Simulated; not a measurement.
```cif
data_structure
_symmetry_space_group_name_H-M 'P 1'
_symmetry_Int_Tables_number 1
_cell_length_a 5.5447
_cell_length_b 5.5447
_cell_length_c 5.5447
_cell_angle_alpha 90.000
_cell_angle_beta 90.000
_cell_angle_gamma 90.000
_cell_volume 170.46
loop_
_atom_site_label
_atom_site_type_symbol
_atom_site_fract_x
_atom_site_fract_y
_atom_site_fract_z
_atom_site_occupancy
Ge1 Ge 0.50000 0.50000 0.00000 1
Ge2 Ge 0.00000 0.50000 0.50000 1
Ge3 Ge 0.00000 0.00000 0.00000 1
Ge4 Ge 0.50000 0.00000 0.50000 1
Si1 Si 0.25000 0.75000 0.25000 1
Si2 Si 0.75000 0.75000 0.75000 1
Si3 Si 0.75000 0.25000 0.25000 1
Si4 Si 0.25000 0.25000 0.75000 1
```

Space group F-43m; started from the zincblende prototype, which need not be the ambient phase.

Level of theory: DFT, PBEsol, plane waves, PAW.

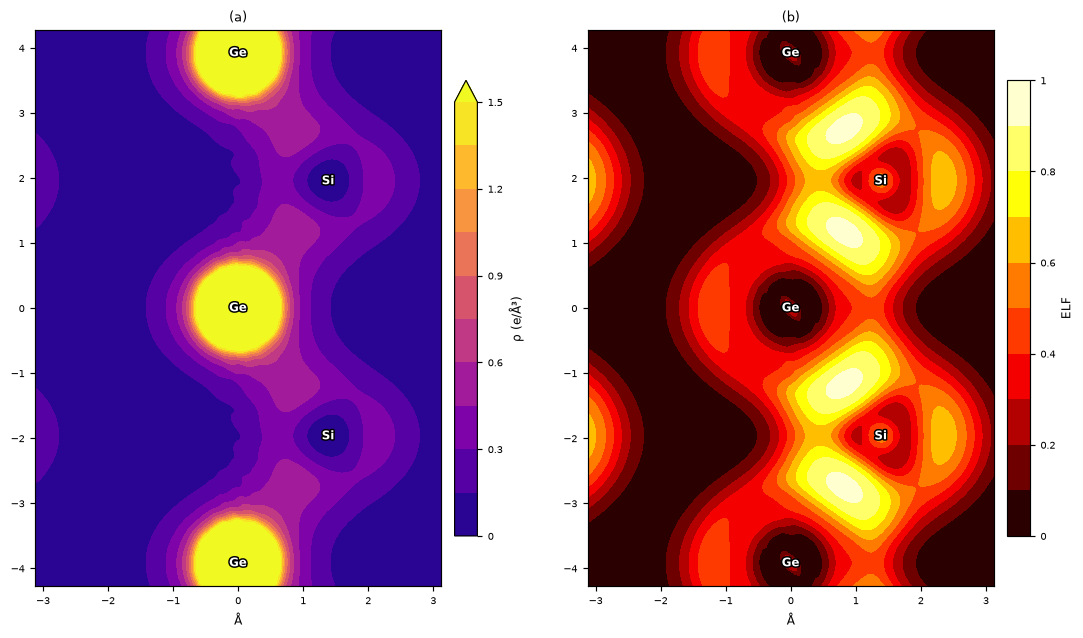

SiGe. (a) valence electron density; (b) electron localisation function on the (011) plane of the conventional cell.

The density is the valence pseudo-density of a PAW calculation; it isn't the true density close to the nuclei.

Interpret the plot.

The plane passes through Ge and Si nuclei. Si–Ge (2.40 Å): ρ is about 0.54 e/Å³ halfway; the ELF peaks at about 0.95 between the atoms (a shared electron pair). Between the atoms the lowest density in this plane is 0.02 e/Å³.

The PBEsol single point behind this (2 atoms in its input) took 0.59 s of wall time on 4 threads (processor not recorded). Launch command: `dft run input.yaml --threads 4 --pin off --max-ram 3686MiB --backend cpu --events-out ev --progress --plain --runs-dir out`. The program was a development build.
